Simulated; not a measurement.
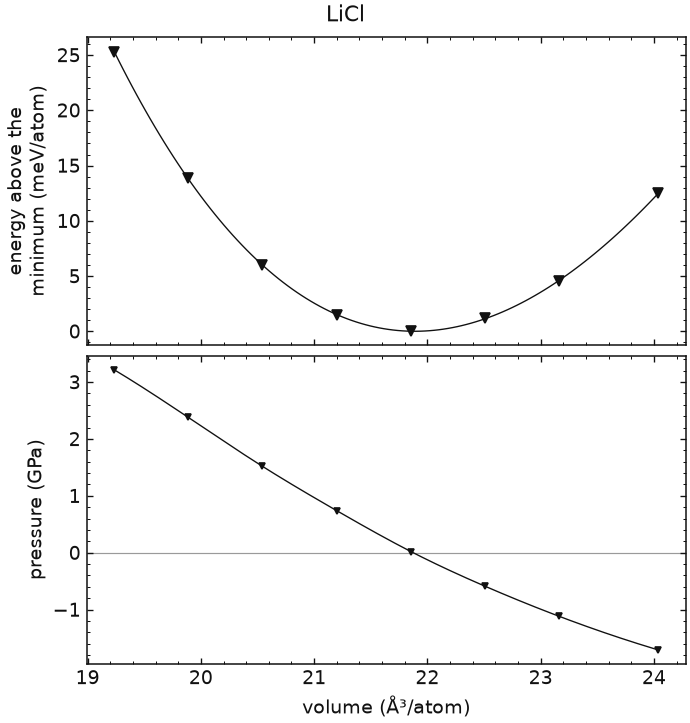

The plot gives the computed energy above the minimum and pressure against volume for LiCl, space group P4_2/mnm (No. 136) (cell built by us, not taken from a database).

Cell as given: a = 6.653 Å, b = 6.653 Å, c = 3.950 Å, α = 90.00°, β = 90.00°, γ = 90.00°; 8 atoms.

Calculation: third-order Birch-Murnaghan fit to density functional energies at scaled volumes of the given relaxed cell, shape and atoms relaxed at each volume (as far as symmetry leaves them free); energies count from the fitted minimum; plane waves with PAW datasets, Γ-centred k mesh. Level: PBE, no spin polarisation.

wave cutoff 420 eV; k mesh 4×4×6; occupations Gaussian; smearing width 0.02 eV.

### What equilibrium volume and bulk modulus follow from the curve?

A third-order Birch–Murnaghan fit gives V0 = 21.89 Å³/atom, B0 = 21.4 GPa.

### How does the pressure vary with volume?

It falls from 3.22 GPa at volume 19.232 Å³/atom to −1.71 GPa at 24.040 Å³/atom, and changes sign near 21.88 Å³/atom.

The computed values:

| volume (Å³/atom) | energy above the minimum (meV/atom) | pressure (GPa) |
| --- | --- | --- |
| 19.232 | 25.3 | 3.22 |
| 19.888 | 13.9 | 2.38 |
| 20.543 | 6.0 | 1.52 |
| 21.199 | 1.5 | 0.74 |
| 21.855 | 0.0 | 0.02 |
| 22.510 | 1.2 | −0.59 |
| 23.166 | 4.6 | −1.12 |
| 24.040 | 12.5 | −1.71 |

Wall times with 8 atoms in the input, where recorded: PBE cell relaxation, 31 s; PBE fixed-volume relaxation (7 runs), 23 to 42 s each. They ran on one thread of Arm Neoverse V1. Launch command: `dft run input.yaml --threads 1 --pin off --max-ram 2560MiB --backend cpu --events-out ev --progress --plain --runs-dir out`. Each time covers all that its run computed. The hosts were shared, so the times are rough. The program was a development build.
